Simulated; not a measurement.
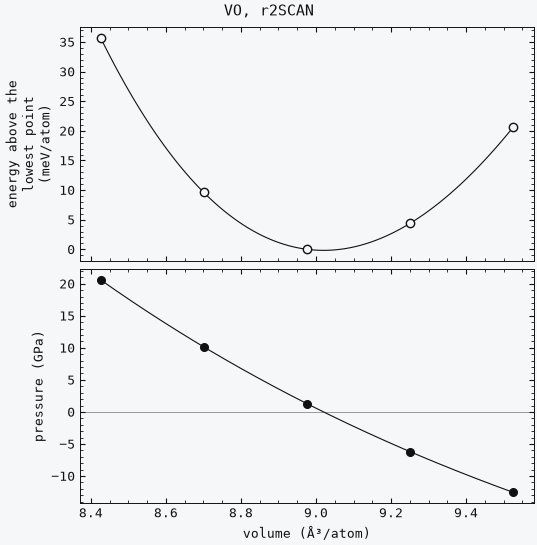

The plot gives the computed energy above the lowest point and pressure against volume for VO, space group Fm-3m (No. 225) (one of a set of cubic test structures, which need not be the stable phase).

How it was computed, with a development build: equation of state of a cubic crystal from periodic Kohn-Sham density functional theory without spin, third-order Birch-Murnaghan fit to the free energies; pressure corrected for the finite basis. Level: r2SCAN.

```
                setting                   value
         structure type               rock salt
          atoms in cell                       2
     space group number                     225
       lattice centring  face-centred primitive
                 k mesh                14×14×14
      occupation method             Fermi–Dirac
       occupation width                  0.1 eV
            wave cutoff                  700 eV
               datasets                hard PAW
      density tolerance                1e-09 eV
                  bands                      14
   density cutoff ratio                       4
search for lower states                 default
          xc grid level                       2
```

Q: How stiff is the solid, and where is its volume at rest?

A: A third-order Birch–Murnaghan fit gives V0 = 9.02 Å³/atom, B0 = 260 GPa and B′ = 4.4.

Q: Read off the course of the pressure.

A: It falls from 20.6 GPa at volume 8.4262 Å³/atom to −12.5 GPa at 9.5252 Å³/atom, and changes sign near 9.02 Å³/atom.

Keep in mind: no spin polarisation, a magnetic state may lie lower; pseudopotentials made with PBE, not this functional.
